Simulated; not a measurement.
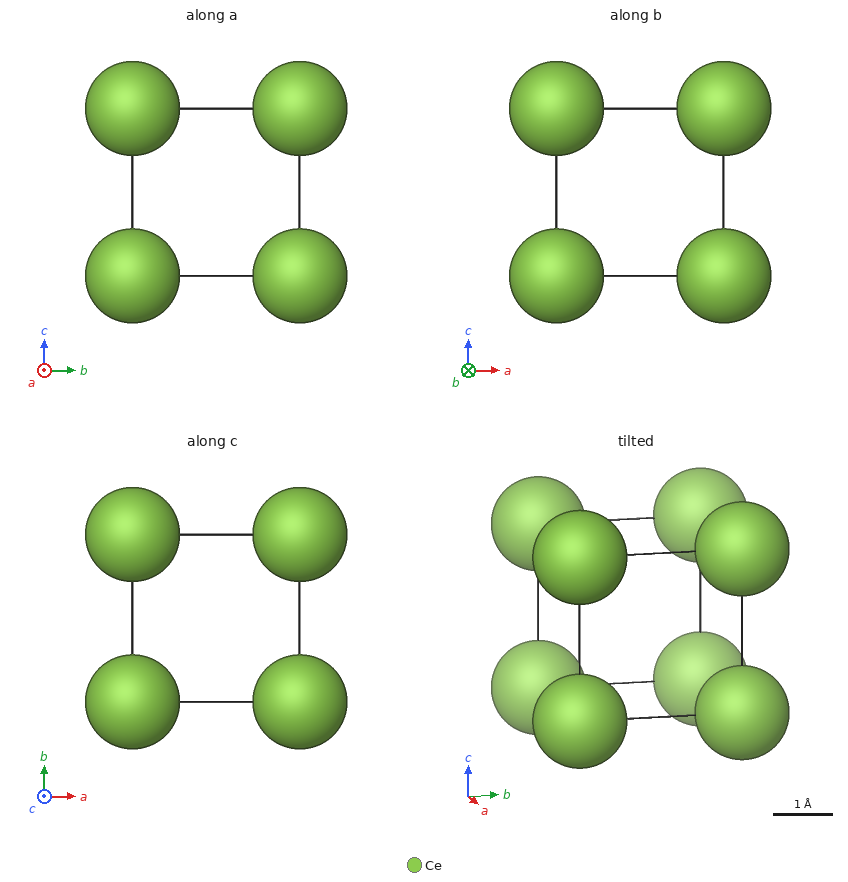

The figure gives a spheres-only picture of the atoms, viewed along the a axis, along the b axis, along the c axis and slightly off an axis. Atoms at the boundary of the conventional unit cell (the box) are drawn once for each face, edge or corner they touch.

Lattice parameters: a = 2.8708 Å, b = 2.8708 Å, c = 2.8708 Å, α = 90.000°, β = 90.000°, γ = 90.000°.

Put the structure into a CIF with its space group and independent sites.

```cif
data_structure
_symmetry_space_group_name_H-M 'P m -3 m'
_symmetry_Int_Tables_number 221
_cell_length_a 2.8708
_cell_length_b 2.8708
_cell_length_c 2.8708
_cell_angle_alpha 90.000
_cell_angle_beta 90.000
_cell_angle_gamma 90.000
_cell_volume 23.66
loop_
_atom_site_label
_atom_site_type_symbol
_atom_site_symmetry_multiplicity
_atom_site_Wyckoff_symbol
_atom_site_fract_x
_atom_site_fract_y
_atom_site_fract_z
_atom_site_occupancy
Ce1 Ce 1 a 0.0000 0.0000 0.0000 1
```

The structure comes from a structure type filled with this element by a generator (whether the element takes this form wasn't checked). The cell was then strained or its atoms displaced on purpose. It was run through an electronic-structure code as a DFT input.

Run time: the run behind this needed 5.5 s on one thread (processor not recorded). The program was a development build.
